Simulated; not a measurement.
**ZnSe: density-of-states calculation (part 1 of 2)**

System: ZnSe (disordered cell, 16 atoms in the cell).
Method: DFT r2SCAN, scalar-relativistic, plane waves, PAW, no spin polarisation.

It belongs to a series of runs on one base structure; here: atoms packed at random at 1.16 times the crystal's volume, relaxed in part. Figures and captions count atoms from 1; the log counts them from 0 in places.

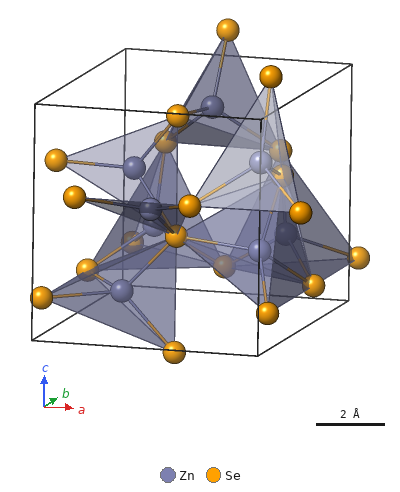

*The structure as given in the input (polyhedral view of the cell of the calculation, seen slightly off an axis; polyhedra are completed across the faces of the cell).*

Input
```yaml
crystal:
  lattice:
    - [7.127381, 0.045463, 0.086361]
    - [0.041693, 7.242979, 0.142783]
    - [0.080264, 0.128794, 7.118802]
  atoms:
    - { symbol: Zn, position: [0.7835106298, 0.8367927602, 0.3059443975] }
    - { symbol: Zn, position: [0.4887866667, 0.0712121468, 0.5702599854] }
    - { symbol: Zn, position: [0.9807539053, 0.0522851643, 0.8049220696] }
    - { symbol: Zn, position: [0.2558876023, 0.3503035372, 0.1445926952] }
    - { symbol: Zn, position: [0.205562714, 0.826137859, 0.3081244043] }
    - { symbol: Zn, position: [0.8608597337, 0.3544966709, 0.353759929] }
    - { symbol: Zn, position: [0.2737105477, 0.4239084112, 0.648152805] }
    - { symbol: Zn, position: [0.5042971163, 0.70335868, 0.8555598145] }
    - { symbol: Se, position: [0.7445446495, 0.8639040599, 0.6492079041] }
    - { symbol: Se, position: [0.0028725084, 0.0956290123, 0.1583863586] }
    - { symbol: Se, position: [0.2368377863, 0.8596189924, 0.6540759914] }
    - { symbol: Se, position: [0.0034865411, 0.6004706292, 0.1575044925] }
    - { symbol: Se, position: [0.9532680081, 0.3626044971, 0.6739459727] }
    - { symbol: Se, position: [0.4986001061, 0.8770431648, 0.1394807521] }
    - { symbol: Se, position: [0.4841031348, 0.369579949, 0.8951353507] }
    - { symbol: Se, position: [0.4913465208, 0.3566074877, 0.3900330286] }
basis:
  ecutwfc: 500
kpoints:
  mp_grid: { grid: [3, 4, 4] }
hamiltonian:
  xc: r2scan
scf:
  occupations: { method: gaussian, width: 0.1 }
  n_extra_bands: 8
output:
  forces: true
  stress: true
  eigenvalues: true
  populations: true
  dos:
    method: { smearing: { sigma: 0.1, scheme: gaussian } }
    projected: true
    de: 0.02
```

Hardware: 2 threads of Intel Xeon (Granite Rapids), 64 GiB of memory available, shared host.

Launch command:
```bash
dft run input.yaml --threads 2 --pin off --max-ram 4096MiB --backend cpu --events-out ev --progress --plain --runs-dir out
```

Output
```
scf.n_extra_bands = 8 over 112 filled bands (N_el = 224.0): the run solves 120 bands
Engine: dft, x86_64-unknown-linux-gnu
Pseudopotentials: kind: paw
Pseudopotential: Zn, paw, valence charge 12, recommended cutoff 500 eV (meta_gga), Zn.paw
Pseudopotential: Se, paw, valence charge 16, recommended cutoff 500 eV (meta_gga), Se.paw
Functional definition: r2SCAN
  parameter k0 = 0.174
  parameter k1 = 0.065
  parameter a1 = 4.9479
  exchange = r2scan_x(k0 = k0, k1 = k1, a1 = a1)
  correlation = r2scan_c
Crystal: 16 atoms, lattice volume = 367.303 Å³
Basis set: ecut = 500 eV, 9305 PW (Γ), exchange–correlation on 216×216×216 points (64 copies of the dense FFT grid, shifted against one another)
Bands: 120, of which v1, the nominal top of the filled ones, is band 112 counted from 1 (111 counted from 0)
Symmetry: 1 space group operations
Space group: P1 (ITA 1), of the structure as read, at distance tolerance 7.2e-5 Å
k-points: 26 of 48 (time reversal used)
Non-local potential: Zn, projectors of the file, l = 0: 2, l = 1: 2, l = 2: 3, l = 3: 1
Non-local potential: Se, projectors of the file, l = 0: 2, l = 1: 2, l = 2: 3, l = 3: 1
PAW form: soft (Blöchl's): semilocal exchange-correlation on the pseudo side does not see the compensation charge
PAW frozen core: Zn, regenerated for the run's functional (the file was generated under x = pbe(κ = 0.804, μ = 0.2195149727645171), c = pbe(β = 0.06672455060314922))
PAW frozen core: Se, regenerated for the run's functional (the file was generated under x = pbe(κ = 0.804, μ = 0.2195149727645171), c = pbe(β = 0.06672455060314922))
PAW one-centre angular grid: Zn, 590 points (default); XC on 261 of its mesh's 2673 points in the sphere
PAW one-centre angular grid: Se, 590 points (default); XC on 160 Gauss nodes
Initial density: superposition of atomic densities (neutral atoms: chi_scale 0, normalization atom), corrected by the library's trained network
Initial wavefunctions: pseudopotential atomic-orbital guess
Functional: x = r2scan, c = r2scan; τ floored in thin density (d = 2e-4 eV/Å³)
SCF iter   1: F=—  HF=-70440.678082 eV  |F-HF|=—  |Δ(HF+E_count)|=         —  Δρ=1.39e-2  dr2=3.54e-1  dr2_τ=4.13e-2  ethr=1.77e-3  ⟨swp⟩=5.3  Hψ=12461  notcnv=0
preconditioner: auto → Resta (q_TF=auto, 2.512 Å⁻¹)  ε∞=6.7  [insulator: Δε(μ)=1.439 eV  Ē_g=9.718 eV  σ=0.100 eV  W_gap=1.00  n_scr=88 (ndim 8)  ℏωp=23.3 eV  f_vac=0.097  D(μ)=0.00/eV (n_scr^D=0)  ε∞_Penn≈6.7]
SCF iter   2: F=—  HF=-70440.653637 eV  |F-HF|=—  |Δ(HF+E_count)|=   2.44e-2  Δρ=2.49e-3  dr2=3.30e-2  dr2_τ=1.52e-3  ethr=1.58e-4  ⟨swp⟩=2.0  Hψ=5704  notcnv=0  defer=68
SCF iter   3: F=—  HF=-70440.645344 eV  |F-HF|=—  |Δ(HF+E_count)|=   8.29e-3  Δρ=3.14e-3  dr2=2.43e-2  dr2_τ=9.98e-5  ethr=1.47e-5  ⟨swp⟩=2.0  Hψ=4716  notcnv=0  defer=68
SCF iter   4: F=—  HF=-70440.642589 eV  |F-HF|=—  |Δ(HF+E_count)|=   2.76e-3  Δρ=7.88e-4  dr2=2.74e-3  dr2_τ=2.41e-5  ethr=1.08e-5  ⟨swp⟩=2.1  Hψ=5551  notcnv=0  defer=68
SCF iter   5: F=—  HF=-70440.642323 eV  |F-HF|=—  |Δ(HF+E_count)|=   2.66e-4  Δρ=2.40e-4  dr2=3.34e-4  dr2_τ=4.97e-6  ethr=1.22e-6  ⟨swp⟩=2.0  Hψ=5834  notcnv=0  defer=68
SCF iter   6: F=—  HF=-70440.642450 eV  |F-HF|=—  |Δ(HF+E_count)|=   1.27e-4  Δρ=1.39e-4  dr2=7.01e-5  dr2_τ=4.42e-7  ethr=1.49e-7  ⟨swp⟩=2.0  Hψ=4716  notcnv=0  defer=68
SCF iter   7: F=—  HF=-70440.642605 eV  |F-HF|=—  |Δ(HF+E_count)|=   1.55e-4  Δρ=5.67e-5  dr2=1.30e-5  dr2_τ=1.45e-7  ethr=3.13e-8  ⟨swp⟩=2.0  Hψ=4717  notcnv=0  defer=68
SCF iter   8: F=—  HF=-70440.642608 eV  |F-HF|=—  |Δ(HF+E_count)|=   3.05e-6  Δρ=2.12e-5  dr2=2.20e-6  dr2_τ=2.91e-8  ethr=5.80e-9  ⟨swp⟩=2.0  Hψ=4924  notcnv=0  defer=68
SCF iter   9: F=—  HF=-70440.642608 eV  |F-HF|=—  |Δ(HF+E_count)|=   3.71e-7  Δρ=5.66e-6  dr2=1.81e-7  dr2_τ=3.80e-9  ethr=9.84e-10  ⟨swp⟩=2.0  Hψ=4911  notcnv=0  defer=68
SCF iter  10: F=-70440.642609 eV  HF=-70440.642609 eV  |F-HF|=3.68e-8  |Δ(HF+E_count)|=   1.05e-7  Δρ=3.08e-6  dr2=2.98e-8  dr2_τ=7.29e-10  ethr=4.46e-11  ⟨swp⟩=8.1  Hψ=15130  notcnv=0
SCF 1 converged in 10 iterations: F = -70440.642609 eV  dr2 = 2.98e-8
  greatest PAW one-centre occupation: 1.000 electrons in one spin orbital (limit 2), on the Se atom at site 14 (counted from 0), in its partial waves of l = 2
```

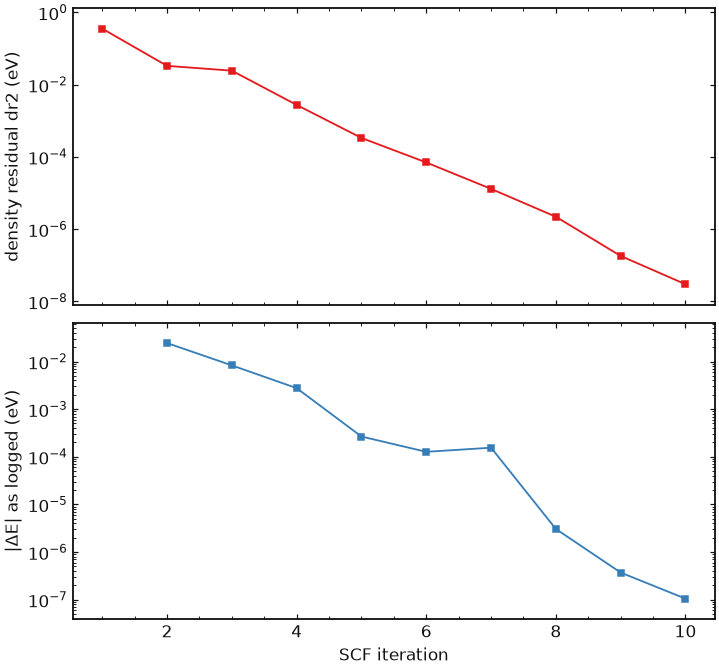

*Convergence of the self-consistent field: density residual dr2 and size of the energy change against the SCF iteration.*

The residual falls at every step.

```
SCF converged after 10 iterations
Free energy (F): -70440.642609 eV
Harris-Foulkes:  -70440.642609 eV  (|F-HF|=3.68e-8)
Internal energy: -70440.642609 eV  (E = F + TS)
E sigma→0 (E₀):  -70440.642609 eV
Fermi energy:    7.303174 eV
--- Per-component energies (eV) ---
  E_band       = -3223.714073
  E_kinetic    = 1993.158587
  E_local      = -35596.281885  (includes V_loc(G=0)·N_el)
  E_nonlocal   = 185.770558
  E_hartree    = 16517.703314
  E_xc         = -1775.134857
  E_vxc        = -1270.144699  (∫ρ·V_xc dr)
  E_paw        = -30205.336399  (= ΣΔE_a)
  E_vpaw       = -1636.045489  (= ΣTr[D̂ρ^β])
  E_aug_tail   = -0.002060  (compensation charges beyond the density's cutoff)
  E_vtau       = 64.415152  (kinetic-family band-sum trace: ∫τ·v_τ [+ j·A + Jᵃ·Aᵃ] dr)
  E_ewald      = -21544.940756
  E_core_change = -15.579112  (= ΣΔE_core)
  E_smearing   = -0.000000  (= −TS)
  E_closure    = -0.000000  (closes the sum)
  Σ components = -70440.642609   (vs F -70440.642609, Δ=0.00e0)
--- Forces (eV/Å), atoms counted from 1 ---
  atom   1  Zn     0.00045892    -0.18696983    -0.04164789
  atom   2  Zn     0.03040932     0.05356229     0.06834482
  atom   3  Zn     0.02151886    -0.05518232    -0.08500547
  atom   4  Zn     0.01261348    -0.11746372    -0.02610567
  atom   5  Zn     0.01327181    -0.03451183    -0.00631822
  atom   6  Zn    -0.09560668    -0.02261627    -0.00973910
  atom   7  Zn     0.00605173     0.08382106    -0.02255120
  atom   8  Zn     0.00281782    -0.09114170     0.07529597
  atom   9  Se    -0.01317254     0.05588650    -0.01210346
  atom  10  Se     0.06506064     0.01312534     0.02908092
  atom  11  Se     0.02160581     0.01829469     0.01568264
  atom  12  Se    -0.03455640     0.11713453     0.11014133
  atom  13  Se    -0.01291457     0.11763902    -0.03280821
  atom  14  Se     0.01756920     0.09808604    -0.06073000
  atom  15  Se    -0.04086774     0.06822346     0.00230228
  atom  16  Se     0.00570518    -0.11787363    -0.00381480
  max |Σ_I F_I| component: 3.52e-5 eV/Å
--- Stress (GPa, compression-positive) ---
        0.107531       0.024131       0.237530
        0.024131      -0.151355      -0.429953
        0.237530      -0.429953       0.148195
  P = ⅓ Tr σ = 0.0348 GPa (0.348 kbar)
--- Band table (eV; the first three rows and the last of 26) ---
  k-point 0: bands = ["-41.4328", "-41.4279", "-41.4027", "-41.3992", "-41.3918", "-41.3357", "-41.3343", "-41.3309", "-41.3248", "-41.3196", "-41.3194", "-41.3146", "-41.3028", "-41.2939", "-41.2921", "-41.2892", "-41.2869", "-41.2863", "-41.2818", "-41.2665", "-41.1607", "-41.1529", "-41.1088", "-41.0962", "-41.0823", "-40.9680", "-40.9631", "-40.9217", "-40.9179", "-40.9155", "-40.9097", "-40.9070", "-40.8947", "-40.8901", "-40.8888", "-40.8828", "-40.8779", "-40.8091", "-40.7983", "-40.7775", "-7.3523", "-6.7494", "-6.6957", "-6.2865", "-6.2318", "-6.1897", "-6.1232", "-5.9544", "-0.6677", "-0.5767", "-0.5334", "-0.4946", "-0.4769", "-0.4608", "-0.4404", "-0.4240", "-0.4012", "-0.3841", "-0.3616", "-0.3483", "-0.3284", "-0.3065", "-0.2906", "-0.2716", "-0.2473", "-0.2386", "-0.2183", "-0.2123", "-0.2059", "-0.1982", "-0.1755", "-0.1469", "-0.1275", "-0.1163", "-0.1073", "-0.0965", "-0.0873", "-0.0727", "-0.0615", "-0.0516", "-0.0236", "0.0044", "0.0093", "0.0215", "0.0547", "0.0764", "0.1163", "0.1337", "1.0890", "1.3267", "1.4375", "1.6496", "1.6898", "2.3401", "2.5882", "3.2376", "3.5377", "3.6478", "3.9220", "4.0711", "4.2700", "4.6895", "4.7737", "4.8708", "4.9480", "5.1931", "5.4376", "5.5753", "5.7749", "6.3012", "6.4236", "6.6040", "8.0023", "9.3853", "9.7429", "9.8431", "10.3003", "10.4255", "10.9141", "11.2697"]
```

Timing: the r2SCAN single point behind this (16 atoms in its input) needed 79 s on 2 threads of Intel Xeon 6975P-C (Granite Rapids). The machine was shared, and the program was a development build.
